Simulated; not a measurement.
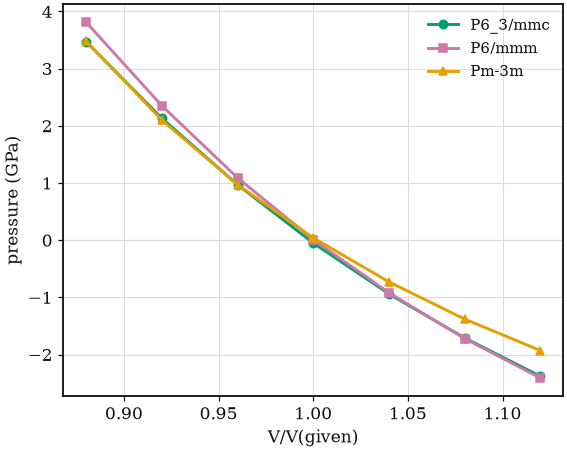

The figure shows the pressure against V/V(given), with one curve for each structure, for La.

How it was computed, with an electronic-structure code: plane-wave DFT, scalar-relativistic PAW made under PBE with cores redone for the functional, no dispersion; the given relaxed cell is scaled uniformly, energy at zero smearing counts from the unscaled cell, pressure at the given Fermi-Dirac smearing is positive in compression. Level: revPBE, no spin polarisation.

- wave cutoff: 420 eV
- smearing width: 0.1 eV

Settings that differ: P6_3/mmc: k mesh 11×11×6; P6/mmm: k mesh 7×7×10; Pm-3m: k mesh 15×15×15; V(given) differs: P6_3/mmc 39.31 Å³/atom, P6/mmm 38.63 Å³/atom, Pm-3m 38.19 Å³/atom.

> Order the curves by fitted bulk modulus, smallest first.

Pm-3m 21.7, P6_3/mmc 24.2, P6/mmm 25.8 GPa.

> For P6_3/mmc: how does the pressure vary with V/V(given)?

It falls from 3.47 GPa at V/V(given) 0.88 to −2.38 GPa at 1.12, and changes sign near 1.00.

> For P6/mmm: how does the pressure vary with V/V(given)?

It falls from 3.81 GPa at V/V(given) 0.88 to −2.41 GPa at 1.12, and changes sign near 1.00.

Run times: 21 timed runs behind this (revPBE equation of state) took 1.6 to 2.7 s of wall time each (median 1.9 s), on 2 threads (processor not recorded). The program was a development build.
